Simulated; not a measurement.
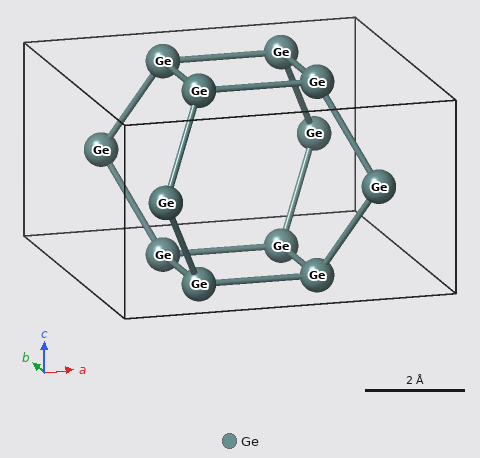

Normal modes of a crystal of Ge (a generated structure), space group I4/mmm (No. 139), at the zone centre. Style: ball-and-stick. Shown: the conventional cell (2 times the calculation's cell), slightly off an axis. Lengths and directions refer to the drawn axes.

Level of theory: DFT PBE, scalar-relativistic, plane waves, PAW.

Input file:
```yaml
crystal:
  lattice:
    - [-3.5276967858, 3.5276967858, 2.0360061825]
    - [3.5276967858, -3.5276967858, 2.0360061825]
    - [3.5276967858, 3.5276967858, -2.0360061825]
  atoms:
    - { symbol: Ge, position: [0.6784583541, 0.6784583541, 0.3569167083] }
    - { symbol: Ge, position: [0.3215416459, 0.3215416459, 0.6430832917] }
    - { symbol: Ge, position: [0.3215416459, 0.6784583541, 0.0] }
    - { symbol: Ge, position: [0.6784583541, 0.3215416459, 0.0] }
basis:
  ecutwfc: 420
kpoints:
  mp_grid: { grid: [14, 14, 14] }
hamiltonian:
  xc: pbe
scf:
  occupations: { method: fermi_dirac, width: 0.15 }
output:
  eigenvalues: true
phonons:
  method: dfpt
  eigenvectors: true
```

Command:
```bash
dft run input.yaml --threads 1 --pin off --max-ram 3072MiB --backend cpu --events-out ev --progress --plain --runs-dir out
```

The frequencies depend somewhat on the k-mesh and the smearing.

Give the spectrum at this point.

Answer. The calculation's cell holds 4 atoms, so there are 9 optical modes, in 7 levels. The optical modes span B₁u + A₂g + E_u + B₁g + B₂g + E_g + A₁g. No level is unstable.

```json
{"level": "1", "symmetry": "B₁u", "frequency (cm⁻¹)": "73", "activity": "silent"}
{"level": "2", "symmetry": "A₂g", "frequency (cm⁻¹)": "93", "activity": "silent"}
{"level": "3", "symmetry": "E_u", "frequency (cm⁻¹)": "212", "activity": "infrared-active"}
{"level": "4", "symmetry": "B₁g", "frequency (cm⁻¹)": "220", "activity": "Raman-active"}
{"level": "5", "symmetry": "B₂g", "frequency (cm⁻¹)": "222", "activity": "Raman-active"}
{"level": "6", "symmetry": "E_g", "frequency (cm⁻¹)": "260", "activity": "Raman-active"}
{"level": "7", "symmetry": "A₁g", "frequency (cm⁻¹)": "283", "activity": "Raman-active"}
```

In this calculation the crystal has no gap, so free carriers would screen its infrared response.

The displacement patterns (one member of each degenerate set), 6 of the levels:

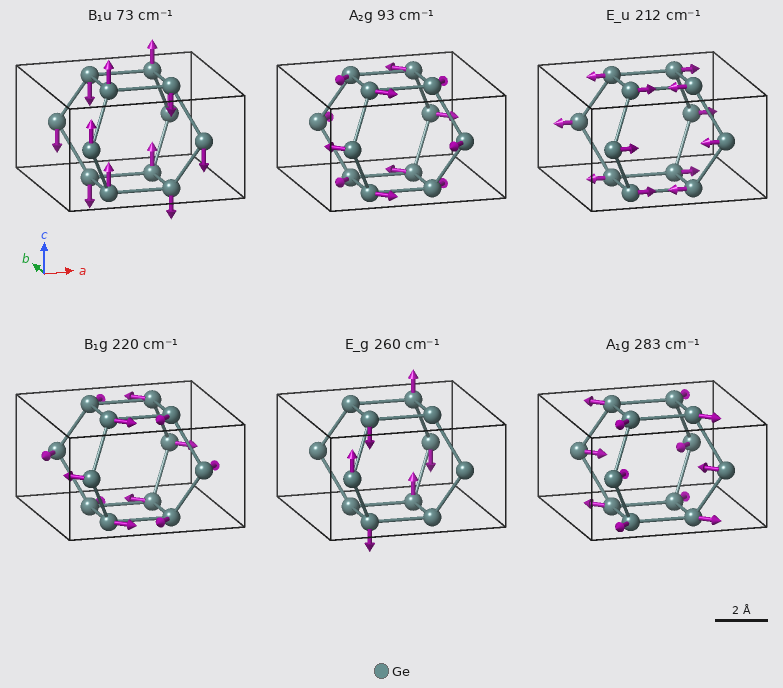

Time and hardware: the PBE phonon run behind this needed 20 min (wall time) on one thread of Intel Xeon Platinum 8259CL (Skylake/Cascade Lake), with a peak memory of 2.8 GiB. The host was shared, so the time is rough. The program was a development build.
